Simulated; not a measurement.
# Energy of Hf along an even scaling of the cell

System: Hf (P6/mmm, 3 atoms in the cell).
Method: DFT, RPBE, plane waves (420 eV) with PAW, scalar-relativistic, no spin polarisation.

The 6 runs differ only in the geometry, by an even scaling of the cell at fixed fractional positions.

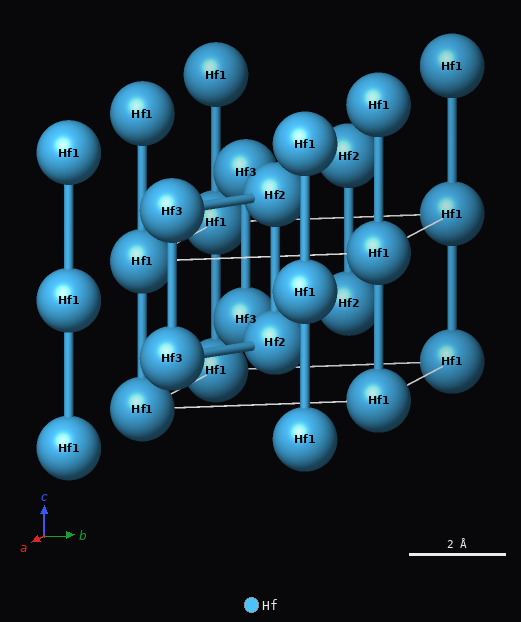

Figure 1. The structure of run 4 (ball-and-stick view of the cell of the calculation, repeated 2 × 1 × 2, seen slightly off an axis; atoms are numbered from 1 in the order of the input).

**Input of run 4**
```yaml
crystal:
  lattice:
    - [5.0414183404, 0.0, 0.0]
    - [-2.5207091702, 4.3659963539, 0.0]
    - [0.0, 0.0, 3.1266006267]
  atoms:
    - { symbol: Hf, position: [1.0, 1.0, 0.0] }
    - { symbol: Hf, position: [0.3333333333, 0.6666666667, 0.5] }
    - { symbol: Hf, position: [0.6666666667, 0.3333333333, 0.5] }
hamiltonian:
  xc: rpbe
  pseudopotentials:
    kind: paw
    paw:
      Hf: "pseudopotentials/Hf.paw"
basis:
  ecutwfc: 420
  fft_grid_basis: typed
kpoints:
  mp_grid: { grid: [8, 8, 11], shift: [0, 0, 0] }
magnetization:
  spin_polarized: false
scf:
  occupations: { method: fermi_dirac, width: 0.1 }
  lower_state_search: "off"
output:
  stress: true
```

Run 5 differs from it as follows:
```diff
-    - [5.0414183404, 0.0, 0.0]
-    - [-2.5207091702, 4.3659963539, 0.0]
-    - [0.0, 0.0, 3.1266006267]
+    - [5.1724224596, 0.0, 0.0]
+    - [-2.5862112298, 4.4794492491, 0.0]
+    - [0.0, 0.0, 3.2078471199]
```

**Results, with one run withheld**

```tsv
run	volume per atom (Å³)	free energy per atom, from the lowest run given (meV)	pressure (GPa)
1	20.187	126.88	16.24
2	21.105	52.88	9.80
3	22.022	12.49	4.47
4	22.940	0.00	0.03
5	24.775	?	?
6	25.692	86.87	−9.30
```

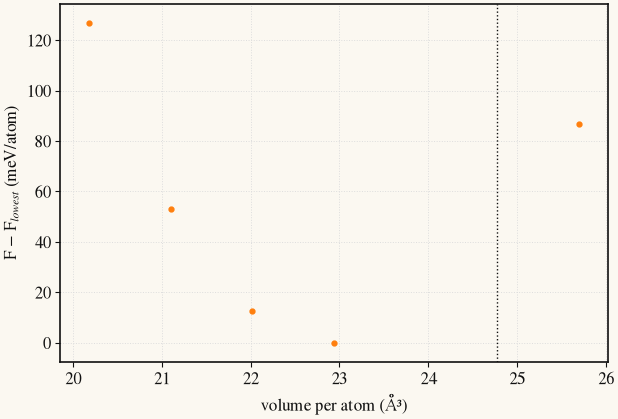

Figure 2. Free energy per atom of the runs given; the dotted line marks run 5.

Estimate the energy of run 5 from the others.

A cubic polynomial in V^(−2/3) (the Birch–Murnaghan form), fitted to the 5 runs given, misses them by at most 0.01 meV per atom. With x = V^(−2/3) − 0.12636 Å⁻², it reads F = 6.7225 + 5318.7 x + 1.0462e+06 x² − 1.8278e+06 x³ (meV per atom). At run 5 it gives 40.74 meV per atom, and the run itself gives 40.74. The slope of the fit gives a pressure −dF/dV of −6.74 GPa there, and the run prints −6.73 GPa. The fit has its minimum at 22.948 Å³ per atom, where V d²F/dV² gives 101 GPa. Cell shape and fractional positions are held, so this is the stiffness under even scaling; the relaxed bulk modulus wasn't computed.

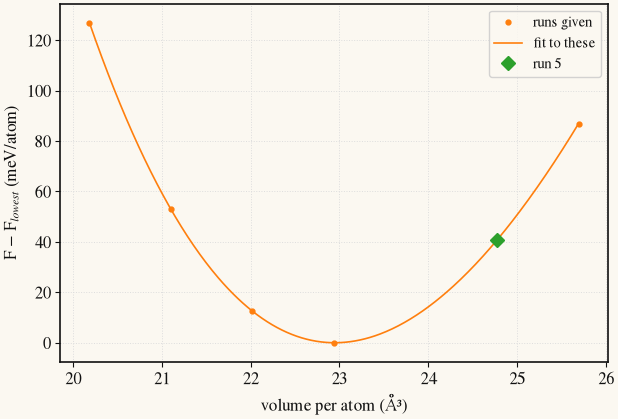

Figure 3. The fit and the withheld run.

**Output, shortened to warnings, some set-up lines, iterations and results (run 5)**
```
Basis set: ecut = 420 eV, 1445 PW (Γ)
Symmetry: 24 space group operations
k-points: 60 of 704
Initial density: superposition of atomic densities (neutral atoms: chi_scale 0, normalization atom), corrected by the library's trained network
[...]
SCF iter   1: F=—  HF=-47201.164158 eV  |F-HF|=—  |Δ(HF+E_count)|=         —  Δρ=8.99e-3  dr2=1.70e-1  ethr=1.77e-3  ⟨swp⟩=4.2  Hψ=8237  notcnv=0
SCF iter   2: F=—  HF=-47201.142685 eV  |F-HF|=—  |Δ(HF+E_count)|=   2.15e-2  Δρ=4.01e-3  dr2=2.21e-2  ethr=2.18e-4  ⟨swp⟩=1.0  Hψ=3302  notcnv=0
SCF iter   3: F=—  HF=-47201.139496 eV  |F-HF|=—  |Δ(HF+E_count)|=   3.19e-3  Δρ=1.67e-3  dr2=3.15e-3  ethr=2.83e-5  ⟨swp⟩=2.0  Hψ=4380  notcnv=0
SCF iter   4: F=—  HF=-47201.138532 eV  |F-HF|=—  |Δ(HF+E_count)|=   9.65e-4  Δρ=1.05e-3  dr2=1.28e-3  ethr=4.04e-6  ⟨swp⟩=2.0  Hψ=5190  notcnv=0
SCF iter   5: F=—  HF=-47201.138386 eV  |F-HF|=—  |Δ(HF+E_count)|=   1.46e-4  Δρ=2.39e-4  dr2=6.10e-5  ethr=1.64e-6  ⟨swp⟩=2.0  Hψ=3028  notcnv=0
SCF iter   6: F=—  HF=-47201.138385 eV  |F-HF|=—  |Δ(HF+E_count)|=   9.43e-7  Δρ=7.86e-5  dr2=4.17e-6  ethr=7.82e-8  ⟨swp⟩=2.1  Hψ=5145  notcnv=0
SCF iter   7: F=—  HF=-47201.138383 eV  |F-HF|=—  |Δ(HF+E_count)|=   2.06e-6  Δρ=4.33e-5  dr2=1.18e-6  ethr=5.35e-9  ⟨swp⟩=2.5  Hψ=5288  notcnv=0
SCF iter   8: F=—  HF=-47201.138381 eV  |F-HF|=—  |Δ(HF+E_count)|=   1.85e-6  Δρ=1.13e-5  dr2=1.10e-7  ethr=1.51e-9  ⟨swp⟩=2.1  Hψ=5189  notcnv=0
SCF iter   9: F=-47201.138381 eV  HF=-47201.138381 eV  |F-HF|=2.40e-8  |Δ(HF+E_count)|=   1.30e-8  Δρ=4.57e-6  dr2=3.50e-8  ethr=1.28e-10  ⟨swp⟩=4.7  Hψ=10827  notcnv=0
SCF 1 converged in 9 iterations: F = -47201.138381 eV  dr2 = 3.50e-8
SCF converged after 9 iterations
Free energy (F): -47201.138381 eV
Harris-Foulkes:  -47201.138381 eV  (|F-HF|=2.40e-8)
Internal energy: -47201.041078 eV  (E = F + TS)
E sigma→0 (E₀):  -47201.089730 eV
Entropy (-TS):   -0.097303 eV (-32.434 meV/atom)
Fermi energy:    17.692917 eV
--- Per-component energies (eV) ---
  E_band       = -71.553611
  E_kinetic    = 1261.682347
  E_local      = -16060.490455  (includes V_loc(G=0)·N_el)
  E_nonlocal   = -3739.359642
  E_hartree    = 7491.708977
  E_xc         = -897.566162
  E_vxc        = -792.725139  (∫ρ·V_xc dr)
  E_paw        = -20816.728187  (= ΣΔE_a)
  E_vpaw       = 4275.925565  (= ΣTr[D̂ρ^β])
  E_aug_tail   = -0.000004  (compensation charges beyond the density's cutoff)
  E_ewald      = -14439.730021
  E_core_change = -0.557931  (= ΣΔE_core)
  E_smearing   = -0.097303  (= −TS)
  E_closure    = -0.000000  (closes the sum)
  Σ components = -47201.138381   (vs F -47201.138381, Δ=0.00e0)
--- Stress (GPa, compression-positive) ---
       -6.747884      -0.000000       0.000000
       -0.000000      -6.747884       0.000000
        0.000000       0.000000      -6.707774
  P = ⅓ Tr σ = -6.7345 GPa (-67.345 kbar)
```

Notes: Spin–orbit coupling is left out, which matters for Hf.

Time and hardware: 6 timed runs behind this (RPBE equation of state; inputs of 3 atoms) took 6.5 to 10 s of wall time each (median 7.1 s), on 2 threads of AMD EPYC 7R43 (Zen 3). The hosts were shared, and the program was a development build.
